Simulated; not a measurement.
## C: geometry relaxation (part 2 of 2)

Continued. System: C (I-4m2, 3 atoms in the cell). Method: DFT PBE, scalar-relativistic, plane waves, PAW, no spin polarisation; cutoff 420 eV, 26×26×26 k-mesh, Gaussian smearing of 0.1 eV. The structure was made by a generator, so it may or may not be a known phase.

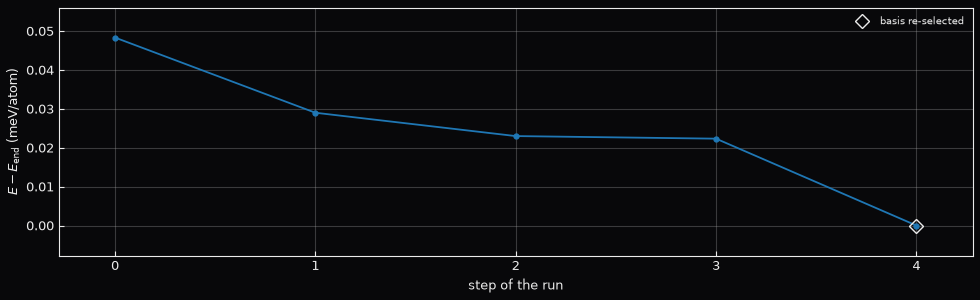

Progress of the relaxation, step by step (the first geometry is step 0 here and step 1 in the log). No atom moves by more than 0.005 Å relative to the cell. The volume changes by +0.1 %, with a = b 2.460 → 2.462 Å (+0.1 %), c 6.442 → 6.436 Å (−0.1 %). The space group stays I-4m2 (No. 119). The energy falls by next to nothing (0.0 meV per atom) in 3 geometry steps. The largest force component goes from 0.056 to under 0.0001 eV/Å. Pressure: −0.01 GPa at the start and 0.01 GPa at the end. A last SCF at the same geometry on a re-selected plane-wave basis shifts the energy by next to nothing (0.0 meV per atom).

```
basis re-selected at this cell: Δ(F+E_penalty+E_count) = -6.727e-5 eV, ΔP = +0.006 GPa vs the last step (what re-selecting the basis moved, of the pressure what is left beyond the Pulay correction that the steps carried, after the strain that the cell walked since its last selection, with what the two solves' SCF thresholds leave and, on support functions, any second-order correction that the steps lacked; it is no measure of the basis error at this ecutwfc). This SCF's stress stands 3.59e-2 GPa from its target on what of the cell is left free (relax.cell.stress_tol is 5.00e-2 GPa) and its largest allowed force component is 4.96e-5 eV/Å (relax.f_tol is 1.00e-2 eV/Å): within both
SCF converged after 7 iterations
Free energy (F): -750.173526 eV
Harris-Foulkes:  -750.173526 eV  (|F-HF|=1.14e-13)
Internal energy: -750.170902 eV  (E = F + TS)
E sigma→0 (E₀):  -750.172214 eV
Entropy (-TS):   -0.002625 eV (-0.875 meV/atom)
Fermi energy:    11.050627 eV
--- Per-component energies (eV) ---
  E_band       = 27.689928
  E_kinetic    = 270.437511
  E_local      = -237.911293  (includes V_loc(G=0)·N_el)
  E_nonlocal   = 80.950319
  E_hartree    = 56.102566
  E_xc         = -144.117016
  E_vxc        = -178.697558  (∫ρ·V_xc dr)
  E_paw        = -297.135108  (= ΣΔE_a)
  E_vpaw       = -19.294204  (= ΣTr[D̂ρ^β])
  E_aug_tail   = 0.000020  (compensation charges beyond the density's cutoff)
  E_ewald      = -478.497901
  E_smearing   = -0.002625  (= −TS)
  E_closure    = -0.000000  (closes the sum)
  Σ components = -750.173526   (vs F -750.173526, Δ=0.00e0)
--- Forces (eV/Å), atoms counted from 1 ---
  atom   1  C      0.00000000     0.00000000     0.00004961
  atom   2  C     -0.00000000     0.00000000    -0.00004961
  atom   3  C      0.00000000     0.00000000     0.00000000
  max |Σ_I F_I| component: 5.55e-17 eV/Å
--- Stress (GPa, compression-positive) ---
        0.025605       0.000000      -0.000000
        0.000000       0.025605       0.000000
       -0.000000       0.000000      -0.035945
  P = ⅓ Tr σ = 0.0051 GPa (0.051 kbar)
--- Band table (eV; the first three rows and the last of 1330) ---
  k-point 0: bands = ["-9.4533", "0.6144", "1.4681", "7.4746", "7.4746", "12.1849", "12.1849", "16.8800", "20.4846", "21.9121"]
  k-point 1: bands = ["-9.3988", "0.6426", "1.4889", "7.3170", "7.3567", "12.0398", "12.0717", "17.1237", "20.6653", "22.0848"]
  k-point 2: bands = ["-9.2357", "0.7248", "1.5470", "6.8950", "7.0258", "11.6541", "11.7568", "17.7988", "21.1659", "22.5216"]
  k-point 1329: bands = ["-7.6494", "-5.5255", "6.2458", "6.2458", "7.8410", "16.4492", "16.4492", "17.0865", "18.5012", "21.2703"]
--- Relaxed structure (4 steps of the walk, 4 accepted, 1 SCFs on fresh bases) ---
  F+E_penalty+E_count = -750.17352628 eV   max|allowed force component| = 4.961e-5 eV/Å   (the final SCF, on the basis selected at the relaxed cell)
  cell:  # Å, volume = 19.4988 Å³
    - [-1.2307739543293084, 1.2307739543293084, 3.218033558774539]
    - [1.2307739543293084, -1.2307739543293084, 3.218033558774539]
    - [1.2307739543293084, 1.2307739543293084, -3.218033558774539]
  atoms:
    - { symbol: C, position: [0.6376651360763198, 0.13766513607631983, 0.5] }
    - { symbol: C, position: [0.8623348639236802, 0.3623348639236802, 0.5] }
    - { symbol: C, position: [0.5, 0.5, 7.651295110314424e-34] }
```

**Trajectory as extended XYZ (Å, eV, eV/Å), 5 frames, from step=1 to step=5**
```
3
Lattice="-1.2298 1.2298 3.2209 1.2298 -1.2298 3.2209 1.2298 1.2298 -3.2209" Properties=species:S:1:pos:R:3:forces:R:3 step=1 energy=-750.17338 pressure_GPa=-0.01
C     0.0000    1.2298    0.8863    0.0000   0.0000   0.0556
C     0.0000    1.2298    2.3346    0.0000   0.0000  -0.0556
C     0.0000    0.0000    3.2209    0.0000   0.0000   0.0000
3
Lattice="-1.2308 1.2308 3.2179 1.2308 -1.2308 3.2179 1.2308 1.2308 -3.2179" Properties=species:S:1:pos:R:3:forces:R:3 step=2 energy=-750.17344 pressure_GPa=0.01
C     0.0000    1.2308    0.8855    0.0000   0.0000   0.0424
C     0.0000    1.2308    2.3325    0.0000   0.0000  -0.0424
C     0.0000    0.0000    3.2179    0.0000   0.0000   0.0000
3
Lattice="-1.2308 1.2308 3.2179 1.2308 -1.2308 3.2179 1.2308 1.2308 -3.2179" Properties=species:S:1:pos:R:3:forces:R:3 step=3 energy=-750.17346 pressure_GPa=0.01
C     0.0000    1.2308    0.8858    0.0000   0.0000   0.0151
C     0.0000    1.2308    2.3321    0.0000   0.0000  -0.0151
C     0.0000    0.0000    3.2179    0.0000   0.0000   0.0000
3
Lattice="-1.2308 1.2308 3.2180 1.2308 -1.2308 3.2180 1.2308 1.2308 -3.2180" Properties=species:S:1:pos:R:3:forces:R:3 step=4 energy=-750.17346 pressure_GPa=-0.00
C     0.0000    1.2308    0.8860    0.0000   0.0000   0.0000
C     0.0000    1.2308    2.3320    0.0000   0.0000   0.0000
C     0.0000    0.0000    3.2180    0.0000   0.0000   0.0000
3
Lattice="-1.2308 1.2308 3.2180 1.2308 -1.2308 3.2180 1.2308 1.2308 -3.2180" Properties=species:S:1:pos:R:3:forces:R:3 step=5 energy=-750.17353 pressure_GPa=0.01
C     0.0000    1.2308    0.8860    0.0000   0.0000   0.0001
C     0.0000    1.2308    2.3320    0.0000   0.0000  -0.0001
C     0.0000    0.0000    3.2180    0.0000   0.0000   0.0000
```

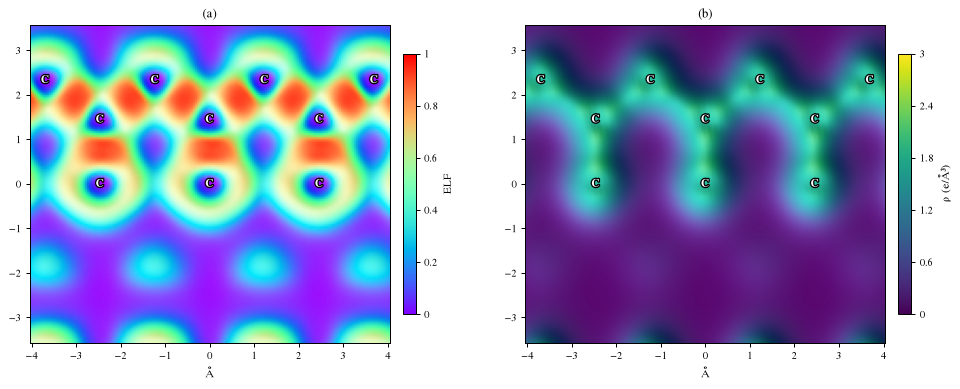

(a) ELF; (b) valence charge density (pseudo) on the (100) plane of the conventional cell. Atoms in the plane: C. C–C (1.52 Å): ρ at the midpoint is about 1.7 e/Å³; the ELF peaks at about 0.95 between the atoms (a covalent bond). Away from the nuclei the density in this plane falls to 0.05 e/Å³ at its lowest. In a PAW calculation such maps are meaningful between the atoms, not at the nuclei.

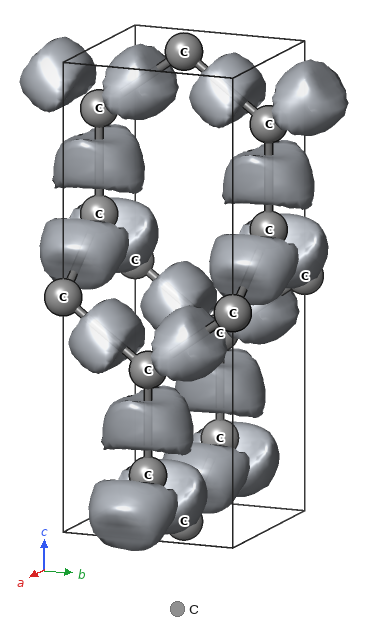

Isosurface of the ELF at 0.7 (grey), seen slightly off an axis. Only the valence region is drawn (cores and ρ < 0.01 e/Å³ removed). Sticks mark near contacts. The outline is the cell set on symmetry axes. The ELF exceeds this value in ten regions between bonded C–C atoms (shared pairs), counted in one cell of 6 atoms.  Values along the shortest contacts: C–C (1.45 Å): the ELF peaks at about 0.95 between the atoms (localised, shared-pair bonding). C–C (1.52 Å): the ELF peaks at about 0.95 between the atoms, which marks a covalent bond.

The run was set up as follows.

**The input**
```yaml
crystal:
  lattice:
    - [-1.2298402984, 1.2298402984, 3.2209276974]
    - [1.2298402984, -1.2298402984, 3.2209276974]
    - [1.2298402984, 1.2298402984, -3.2209276974]
  atoms:
    - { symbol: C, position: [0.6375893427, 0.1375893427, 0.5] }
    - { symbol: C, position: [0.8624106573, 0.3624106573, 0.5] }
    - { symbol: C, position: [0.5, 0.5, 0.0] }
basis:
  ecutwfc: 420
kpoints:
  mp_grid: { grid: [26, 26, 26] }
hamiltonian:
  xc: pbe
scf:
  occupations: { method: gaussian, width: 0.1 }
output:
  forces: true
  stress: true
  eigenvalues: true
  write_density: true
  write_potential: true
  elf: true
  volumetric_format: npy
relax:
  adjacent_minimum: "off"
  f_tol: 0.01
  max_steps: 80
  cell: { stress_tol: 0.05 }
```

Launch command:
```bash
dft run input.yaml --threads 1 --pin off --max-ram 2560MiB --backend cpu --events-out ev --progress --plain --runs-dir out
```

**Key numbers**

| quantity | value |
| --- | --- |
| outcome | converged |
| space group (tolerance 0.01 Å) | I-4m2 (119) |
| electrons treated | 12 |
| free energy | −750.1735 eV |
| Fermi energy | 11.051 eV |
| gap on the k-point mesh | none (metallic) |
| pressure | 0.01 GPa |
| final volume | 19.50 Å³ |
| largest force (length of the vector) at the end | under 0.001 eV/Å |
| final cell | a = 3.659 Å, b = 3.659 Å, c = 3.659 Å, α = 140.68°, β = 140.68°, γ = 56.82° |
| hardware | 1 thread of Intel Xeon @ 2.70GHz, 189 GiB of memory available, shared host |
| wall time | 3.1 min |
| peak memory | 0.72 GiB |
